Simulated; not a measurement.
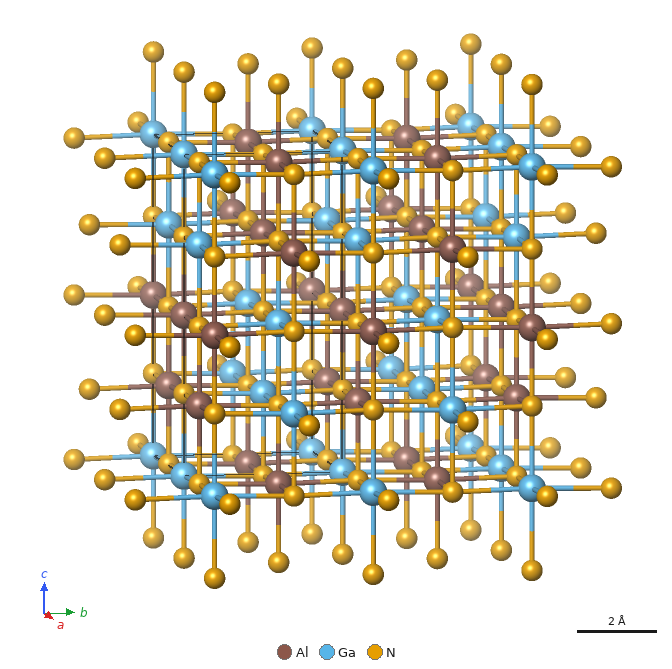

View slightly off an axis, drawn as a ball-and-stick model. 2×2×1 cells are drawn; the solid outline is the conventional unit cell. A few atoms beyond the faces are included.

AlGaN₂, space group I4_1/amd (No. 141), a = 4.12 Å, b = 4.12 Å, c = 8.27 Å, α = 90.00°, β = 90.00°, γ = 90.00°.

Level of theory and settings: DFT, r2SCAN+rVV10, plane waves, PAW, E_cut = 500 eV, k-points about 0.22 Å⁻¹ apart, Fermi-Dirac smearing of 0.03 eV, no spin polarisation.

> What is the electronic character?

A semiconductor at this level, with a gap of 2.78 eV, indirect; the smallest direct gap is 2.95 eV.

> What pressure does the calculation give for this cell?

The computed pressure is 0.0 GPa, close to zero.

The initial geometry was a structure type filled with these elements by a generator (whether the compound takes this form wasn't checked). Earlier steps of the study may have refined or changed the cell and positions. It was run through an electronic-structure code as a DFT input.

Time and hardware: the r2SCAN+rVV10 single point behind this (8 atoms in its input) took 13 s of wall time on 4 threads of Arm Neoverse V2, with a peak memory of 0.95 GiB. The host was shared, so the time is rough. The program was a development build.
